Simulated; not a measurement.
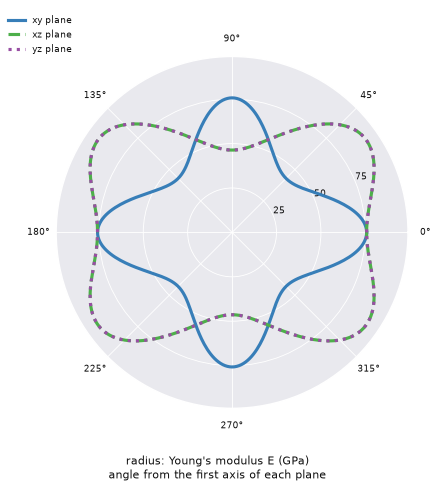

Plotted: Young's modulus as a function of direction in the xy, xz and yz planes.

Calculation: elastic stress-strain coefficients at zero temperature from small strains of the given cell, Voigt order xx yy zz yz xz xy, Cartesian axes of the cell vectors; plane waves with PAW datasets, Γ-centred k mesh. Level: PBE, no spin polarisation.

> For which of these solids was it computed?
A. Mg₂Zn₃S₅, I-4m2 (No. 119), 21.3 Å³/atom, ions relaxed
B. LaO, Fm-3m (No. 225), 17.2 Å³/atom, ions relaxed
C. Sr, P6_3/mmc (No. 194), 55.3 Å³/atom, ions relaxed

A, Mg₂Zn₃S₅: E along x, y, z: 75.7, 75.7, 46.3 GPa. The others give: LaO, E along x, y, z: 214, 214, 214 GPa; Sr, E along x, y, z: 14.9, 14.9, 26 GPa.

For LaO, limits of the calculation: metal sensitive to the k mesh; no spin polarisation, a magnetic state may lie lower.

For Sr, limits of the calculation: metal sensitive to the k mesh.

Timing: 3 timed runs behind this (PBE elastic-constant; inputs of 2 to 10 atoms) took 6 to 61 min of wall time each, on 1 to 4 threads of Intel Xeon at 2.5 GHz (Skylake/Cascade Lake) or Intel Xeon at 2.7 GHz. The hosts were shared, and the program was a development build.
